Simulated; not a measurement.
A series of calculations on GdP

**1. Relaxation**

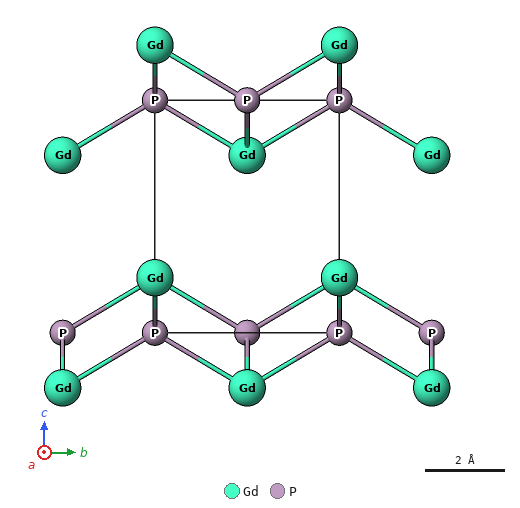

Crystalline GdP (built on the PbO type) (coarse preliminary run), before the relaxation. Style: ball-and-stick. Shown: the cell of the calculation, along the a axis.

Method: DFT PBE+U, scalar-relativistic, plane waves, PAW.

The input:
```yaml
crystal:
  lattice:
    - [4.6784697168, 0.0, 0.0]
    - [0.0, 4.6784697168, 0.0]
    - [0.0, 0.0, 5.8952612731]
  atoms:
    - { symbol: Gd, position: [0.5, 0.0, 0.2368], spin: 7.76 }
    - { symbol: Gd, position: [0.0, 0.5, 0.7632], spin: 7.76 }
    - { symbol: P, position: [0.0, 0.0, 0.0] }
    - { symbol: P, position: [0.5, 0.5, 0.0] }
basis:
  ecutwfc: 420
  ecutrho_ratio: 4
kpoints:
  mp_grid: { grid: [4, 4, 4] }
hamiltonian:
  xc: pbe
  hubbard: { sites: [{ species: Gd, l: f, u_eff: 6.0 }] }
scf:
  occupations: { method: gaussian, width: 0.05 }
  lower_state_search: "off"
output:
  forces: true
  stress: true
  eigenvalues: true
  populations: true
magnetization:
  spin_polarized: true
relax:
  f_tol: 0.04
  max_steps: 40
  cell: { stress_tol: 0.4, fix: [volume] }
checkpoint:
  read: start.run
  write: ck
  compress: false
  write_wavefunctions: false
  write_every: 100000
```

Command:
```bash
dft run input.yaml --threads 2 --pin off --max-ram 2662MiB --backend cpu --events-out ev --progress --plain --runs-dir out
```

**What does the optimiser find from here?**

The largest moves relative to the cell, 0.26 Å, are those of Gd1 and Gd2. Gd2 goes along +c. P stays in place. The drawn cell changes at constant volume: a = b 4.678 → 5.328 Å (+13.9 %), c 5.895 → 4.546 Å (−22.9 %). Some distances before and after: Gd1–P3 2.724 → 2.787 Å. Among the angles between lasting bonds that change: P3–Gd1–P3 118.3° → 145.9°, Gd1–P3–Gd1 118.3° → 145.9°, Gd1–P3–Gd2 105.2° → 94.9°. The space group stays P4/nmm (No. 129). Over 6 accepted moves (7 points after the start) the energy falls by 1.553 eV per cell of the calculation. The largest force component goes from 0.73 to 0.022 eV/Å. Pressure: 0.63 GPa at the start and −3.24 GPa at the end. At 1 point the geometry stayed and the basis and grid were re-selected for the new cell (energy shift of 38.9 meV per cell of the calculation at most each time).

Final geometry:

```xyz
4
Lattice="5.3279 0.0000 0.0000 0.0000 5.3279 0.0000 0.0000 0.0000 4.5456" Properties=species:S:1:pos:R:3 pbc="T T T"
Gd    2.6640    0.0000    0.8176
Gd    0.0000    2.6640    3.7280
P     0.0000    0.0000    4.5456
P     2.6640    2.6640    4.5456
```

The end point in the same view:

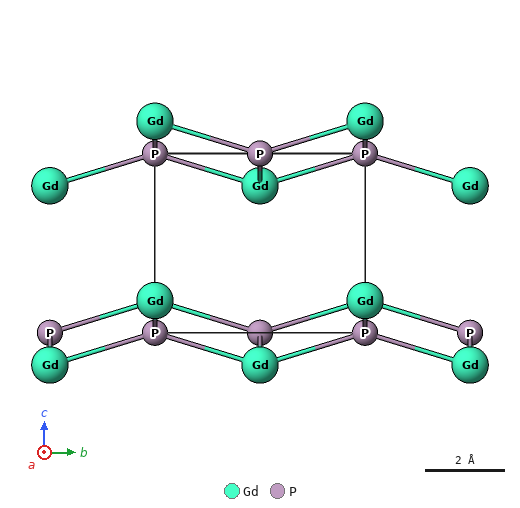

Limits of the set-up: without a dispersion correction the spacing of layers or molecules that only dispersion holds together is unreliable.

**2. Relaxation**

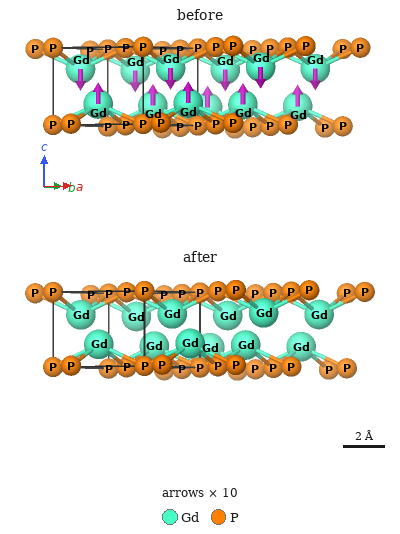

The structure of a crystal of GdP (built on the PbO type) (coarse preliminary run) before (top) and after (bottom) a relaxation, at one scale. The purple arrows give the displacements (the part carried along by the change of the cell is left out), magnified 10 times.

Style: ball-and-stick. Shown: the cell of the calculation, repeated 2 × 2 × 1 with one cell outlined, from a free direction.

Case: volume 25.708 Å^3/atom.

The calculation used DFT PBE+U, scalar-relativistic, plane waves, PAW. (plane-wave cutoff 420 eV; k-point mesh 4 × 4 × 4; occupations gaussian; smearing width 0.05 eV; U Gd 6.0 eV; collinear spin; cell relaxed at fixed volume; force threshold 0.04 eV/Å; at most 40 steps)

**Describe what moved and what it gained.**

The largest moves relative to the cell, 0.11 Å, are those of Gd atoms. P stays in place. The drawn cell changes at constant volume: a = b 5.195 → 5.270 Å (+1.4 %), c 3.810 → 3.702 Å (−2.8 %). Near-neighbour distances that change, for instance: Gd–P 2.788 → 2.852 Å. Bond angles that change, for instance: P–Gd–P 137.4° → 135.0°, Gd–P–Gd 137.4° → 135.0°. The space group stays P4/nmm (No. 129). After 2 accepted moves (3 points after the start) the energy has fallen by 11.4 meV per atom. The largest force component goes from 0.27 to 0.012 eV/Å. Pressure: −2.77 GPa at the start and −5.67 GPa at the end. The SCF was repeated once at an unchanged geometry on a basis and grid sized afresh for the cell, which shifted the energy by less than 0.05 meV per atom at most. The run took 29 s on 2 threads of Arm Neoverse V2 (shared host), peak memory 0.5 GiB.

Limits of the set-up: the k-point mesh may be coarse for a cell with partly filled bands; without a dispersion correction the spacing of layers or molecules that only dispersion holds together is unreliable.

**3. A change**

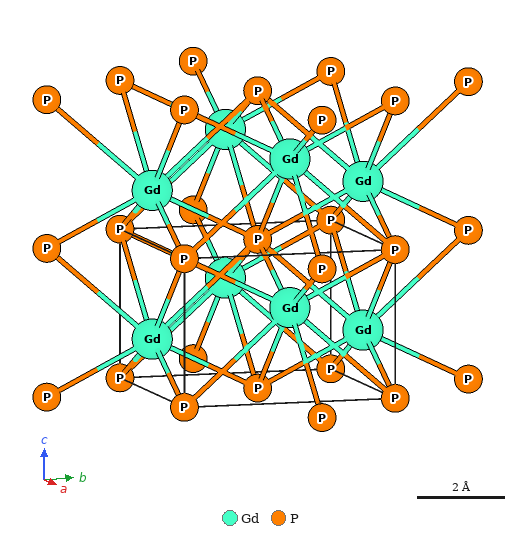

Reference structure: a crystal of GdP (built on the PbO type). A ball-and-stick model of the cell of the calculation, repeated 1 × 1 × 2 with one cell outlined, seen slightly off an axis.

Method: DFT PBE+U, scalar-relativistic, plane waves, PAW. (plane-wave cutoff 420 eV; k-point mesh 6 × 6 × 10; occupations gaussian; smearing width 0.05 eV; U Gd 6.0 eV; collinear spin)

Now this is done to it. The volume is changed by +10.0 %. The cell's shape and the atoms are relaxed at that volume.

Input file:
```yaml
crystal:
  lattice:
    - [5.1882852549, 0.0, 0.0]
    - [0.0, 5.1882852549, 0.0]
    - [0.0, 0.0, 3.6334481218]
  atoms:
    - { symbol: Gd, position: [0.5, 0.0, 0.3346263115], spin: 7.74 }
    - { symbol: Gd, position: [0.0, 0.5, 0.6653736885], spin: 7.74 }
    - { symbol: P, position: [0.0, 0.0, 0.0] }
    - { symbol: P, position: [0.5, 0.5, 0.0] }
basis:
  ecutwfc: 420
  ecutrho_ratio: 4
kpoints:
  mp_grid: { grid: [6, 6, 10] }
hamiltonian:
  xc: pbe
  hubbard:
    sites:
      - { species: Gd, l: f, u_eff: 6.0, starting_ns: start.occupation_matrices }
    ns_hold: { iters: 6 }
scf:
  occupations: { method: gaussian, width: 0.05 }
  lower_state_search: "off"
output:
  forces: true
  stress: true
  eigenvalues: true
  populations: true
magnetization:
  spin_polarized: true
relax:
  f_tol: 0.01
  max_steps: 40
  cell: { stress_tol: 0.1, fix: [volume] }
```

Launched with:
```bash
dft run input.yaml --threads 2 --pin off --max-ram 2662MiB --backend cpu --events-out ev --progress --plain --runs-dir out
```

Question: What does the calculation give for the changed structure?

Answer: The drawn cell changes as follows: a = b 5.072 → 5.159 Å (+1.7 %), c 3.456 → 3.674 Å (+6.3 %); the volume changes by +10.0 %. The largest moves relative to the cell, 0.15 Å, are those of Gd1 and Gd2. Gd1 goes along −c. P stays in place. Near-neighbour distances before and after: Gd–P 3.366 → 3.593 Å, Gd–P 2.825 → 2.834 Å. The space group stays P4/nmm (No. 129). The energy rises by 31.7 meV per atom. The pressure goes from 0.0 to −3.7 GPa. The absolute magnetisation per cell goes from 14.69 to 14.61 μB (net moment 14.14 and 14.03 μB).

Drawn alike, the variant:

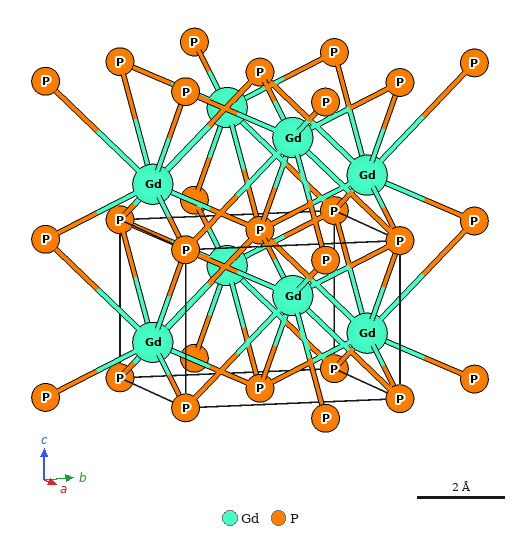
